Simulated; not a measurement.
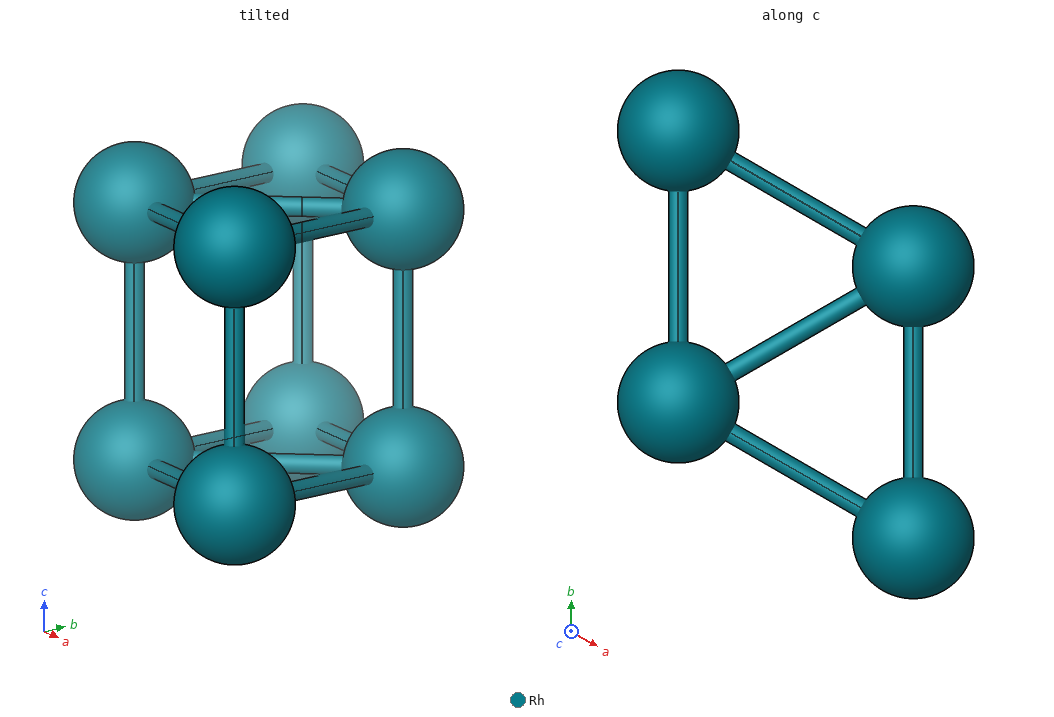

This ball-and-stick model is shown slightly off an axis and along the c axis. The conventional unit cell is drawn as a box.

The cell is given by a = 2.60 Å, b = 2.60 Å, c = 2.51 Å, α = 90.00°, β = 90.00°, γ = 120.00°.

Question: How many atoms does the box hold, once sharing is allowed for?

Answer: 1 (rhodium), counting shared atoms by their share.

Question: Name the structure type.

Answer: Simple hexagonal.

Question: Is the bonded network molecular, chain-like, layered or three-dimensional?

Answer: The bonds build a three-dimensional framework.

The structure was taken from a textbook structure type filled with this element (whether it is the usual form wasn't checked). This is the structure after a relaxation with the program, DFT PBEsol, scalar-relativistic, plane waves, PAW.

The PBEsol cell relaxation behind this took 50 s (wall time) on one thread (processor not recorded). The program was a development build.
